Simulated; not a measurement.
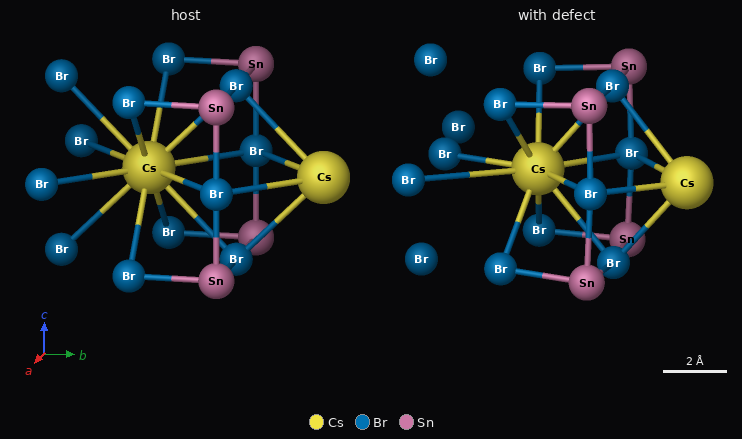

Left: perfect CsSnBr3. Right: the same region with a pair of point defects, after relaxing the atoms in a supercell of 40 sites. A ball-and-stick model of the atoms within 5.2 Å of one point, seen slightly off an axis.

These are results of DFT, PBEsol, PAW, plane waves, not measurements. (plane-wave cutoff 420 eV; k-point mesh 1 × 1 × 1; mesh shifted by (0.25, 0.25, 0.25); no spin polarisation) Fermi-Dirac smearing of 0.01 eV. A uniform background neutralises the charged cell. The axes drawn are those of the host's conventional cell.

Which defect is it?

A caesium atom is replaced by bromine and an extra caesium atom is put between the host's atoms (an interstitial), the two sites 2.9 Å apart.

The charge state of the cell is +1.

What does the relaxation do around it?

The Br atom ends with 1 Sn at 2.68 Å. The Cs atom starts at a place that has, in the undisturbed host, about 4 Br at 2.87 to 2.88 Å, 2 Cs at 2.87 to 2.88 Å around it and ends with 9 Br at 3.44 to 3.93 Å. Of the host's atoms, a bromine atom moves furthest from its site, by 1.53 Å. The Br atom itself moves about 2.89 Å from where it was put, the exact value depending on how a shift of the host is counted. The Cs atom itself moves about 2.29 Å from where it was put, the exact value depending on how a shift of the host is counted.

Limits of the set-up: the cell is charged, on a uniform background, and energies carry no finite-size correction.

Timing: the PBEsol relaxation behind this (41 atoms in its input) took 4.7 min of wall time on 7 threads of Arm Neoverse V2. Command: `dft run in.yaml --threads 7 --pin off --max-ram 13300MiB --runs-dir r --events-out ev --progress --plain`. The machine was shared, so the time is rough. The program was a development build.
